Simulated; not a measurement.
This input was run:

```
crystal:
  lattice:
    - [0.0, 2.912455, 0.0]
    - [3.72122, 0.0, 0.0]
    - [1.86061, 1.456227, -4.774328]
  atoms:
    - { symbol: Li, position: [0.2869, 0.7869, 0.4262] }
    - { symbol: Li, position: [0.7131, 0.2131, 0.5738] }
    - { symbol: Pd, position: [0.0, 0.5, 0.0] }
    - { symbol: O, position: [0.3577, 0.3577, 0.2846] }
    - { symbol: O, position: [0.6423, 0.6423, 0.7154] }
  symmetry: { tolerance: 0.0003 }
kpoints:
  mp_grid: { grid: [8, 8, 8], shift: [0, 0, 0] }
  band_path:
    path:
      - [0.0, 0.0, 0.0]
      - [0.0, 0.0, -0.5]
      - [-0.45348383, 0.0, -0.72674191]
      - [-0.54651617, 0.0, -0.27325809]
      - [0.0, 0.0, 0.0]
      - [0.0, 0.57593748, 0.28796874]
      - [0.0, 0.42406252, -0.28796874]
      - [0.0, 0.0, -0.5]
      - [0.0, 0.0, 0.0]
      - [-0.5, 0.0, -0.5]
      - [-0.5, 0.5, -0.25]
    npoints: 6
magnetization:
  spin_polarized: false
scf:
  occupations: { method: fermi_dirac }
  lower_state_search: "off"
  max_iter: 200
hamiltonian:
  pseudopotentials: { kind: paw }
  xc: r2scan
basis:
  ecutwfc: 500
  fft_grid_basis: typed
output:
  forces: true
  stress: true
  eigenvalues: true
  bader: true
  populations: true
  elf: true
  write_potential: true
  volumetric_format: npy
  dos:
    e_range: [-12, 8]
    de: 0.05
    projected: { site_lists: { Li: [Li], O: [O], Pd: [Pd] } }
checkpoint:
  read: saved_state
```

What does the calculation give for the electronic structure? The path is Γ–X–F2–Σ0–Γ–Y0–U0–X–Γ–R–W.

A semiconductor. The gap along this path is 1.76 eV and indirect, from the valence-band top at X to the conduction-band bottom between X and F2; the smallest direct gap is 2.36 eV, between X and F2. The top valence level at X is a single band, not degenerate (spin aside). The top valence band spans 0.7 eV and the lowest conduction band 1.2 eV. The direct gaps are 2.84 eV at Σ0, 2.89 eV at Γ and 2.84 eV at F2.

The structure was built from a prototype or by substitution, so it need not be a known phase. The atoms aren't at rest in this cell (largest force 1.5 eV/Å), so the relaxed material can differ.

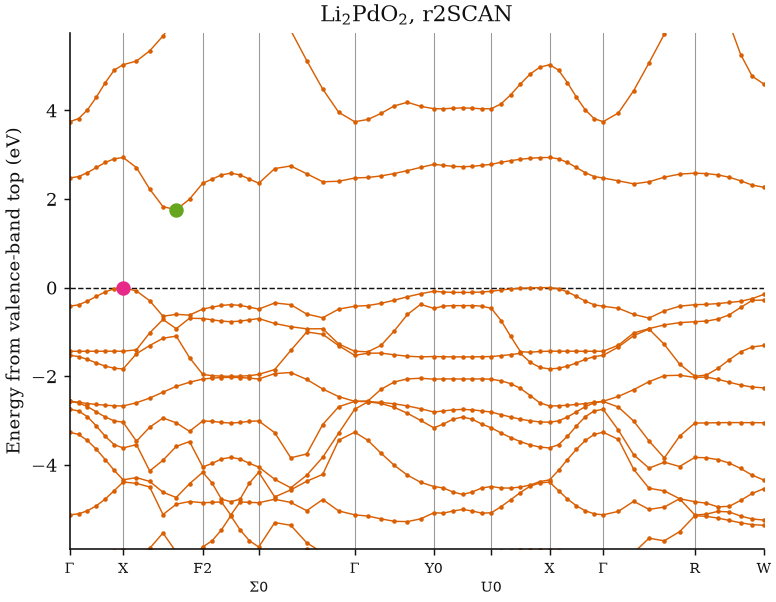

Band structure. Energies are counted from the top of the valence band. The path runs straight from each named point to the next. The path has few k points, so lines between them are rough.

The run behind this (5 atoms in its input) took 50 s of wall time on one thread (processor not recorded). The program was a development build.
